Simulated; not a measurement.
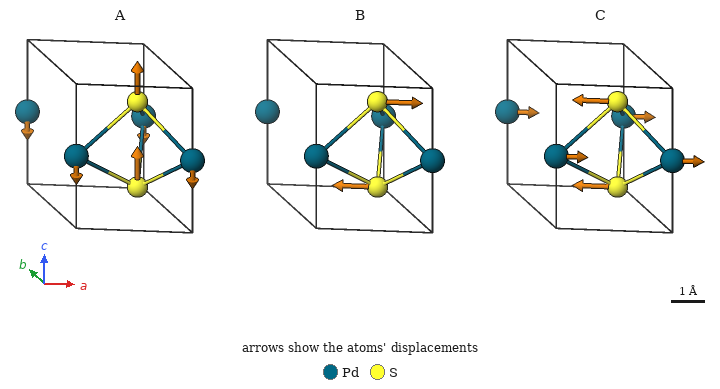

Modes of a crystal of PdS₂ (a generated structure), space group P-6m2 (No. 187), at the zone centre (one member of each degenerate set). Displacements are drawn as orange arrows; their common scale and sign are arbitrary. A ball-and-stick model of the cell of the calculation, seen from a free direction.

Method: DFT PBE+D3(BJ), scalar-relativistic, plane waves, PAW.

The frequencies depend somewhat on the k-mesh and the smearing.

> Give the symmetry species and the selection rules of each.

A is A₂″, infrared-active by symmetry (77 cm⁻¹). B is E″, Raman-active by symmetry (163 cm⁻¹). C is E′, infrared- and Raman-active by symmetry (107 cm⁻¹). In a metal the free carriers screen the infrared response.

The PBE+D3(BJ) phonon run behind this took 11 min of wall time on one thread of AMD EPYC 9R45 (Zen 5), with a peak memory of 1.5 GiB. The host was shared with other jobs. The program was a development build.
